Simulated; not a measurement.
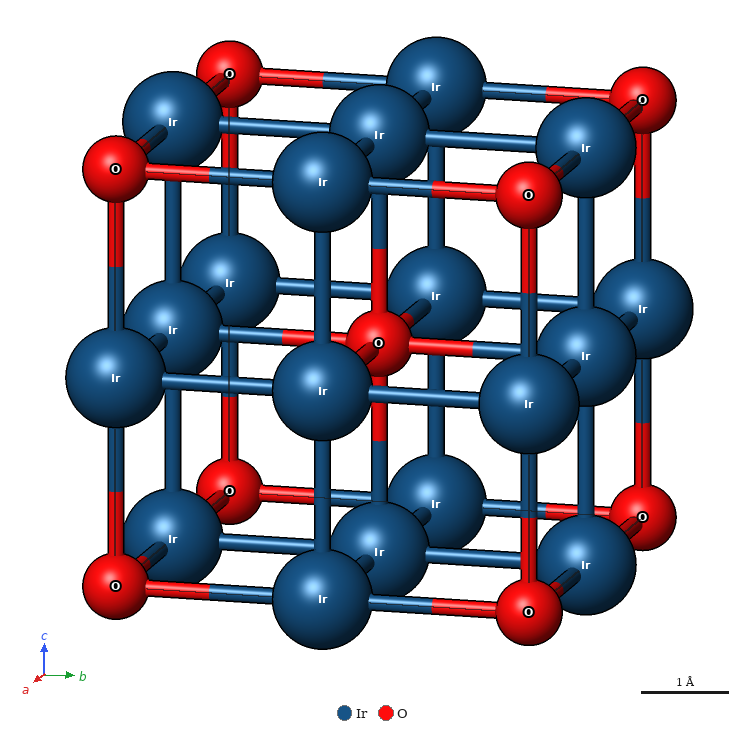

The image is a ball-and-stick drawing of a crystal, viewed slightly off an axis. Lines trace the edges of the conventional unit cell. Cell: a = 4.95 Å, b = 4.95 Å, c = 4.95 Å, α = 90.00°, β = 90.00°, γ = 90.00°.

Its origin is a random cell made by a generator, so it need not be a real form of the compound. Earlier steps of the study may have refined or changed the cell and positions. It went into a calculation with the program.

Caption:

Answer. The compound is Ir3O. Space group Im-3m (No. 229), lattice body-centred cubic. Cell content 6 Ir, 2 O; Z = 2. About every Ir there are four Ir and two O in an octahedral arrangement (about 2.5 Å to Ir, 2.5 Å to O). O is linked to six Ir in an octahedral arrangement at about 2.5 Å. The bonds build a three-dimensional framework.

Level of theory and settings: DFT PBE, scalar-relativistic, plane waves, PAW, a kinetic-energy cutoff of 420 eV, k-points about 0.13 Å⁻¹ apart, Gaussian smearing of 0.1 eV, no spin polarisation.

How large a gap does the method give, if there is one?

Answer. No gap: in this calculation bands cross the Fermi level.

List the Bader charges.

Answer. Ir +0.25 e; O -0.76 e.

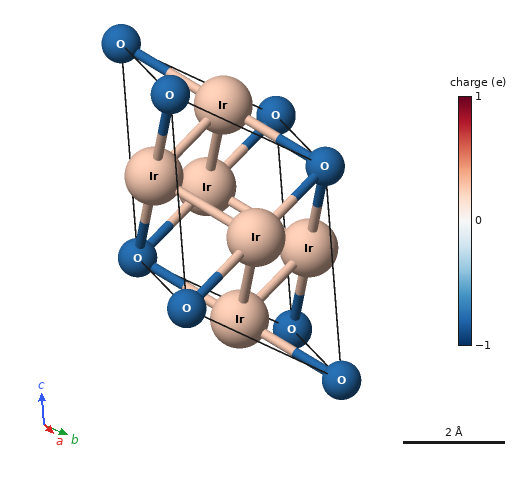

The atoms coloured by those charges. The run's cell of 4 atoms is drawn, so axes and origin can differ from the first picture.

Do the forces and the stress vanish for this geometry?

Answer. Yes. All forces vanish to within 0.01 eV/Å. The pressure is 0.0 GPa, close to zero.

Timing: the PBE single point behind this (4 atoms in its input) took 60 s (wall time) on one thread of Arm Neoverse V1, with a peak memory of 0.49 GiB. Launch command: `dft run input.yaml --threads 1 --pin off --max-ram 2560MiB --backend cpu --events-out ev --progress --plain --runs-dir out`. The host was shared with other jobs. The program was a development build.
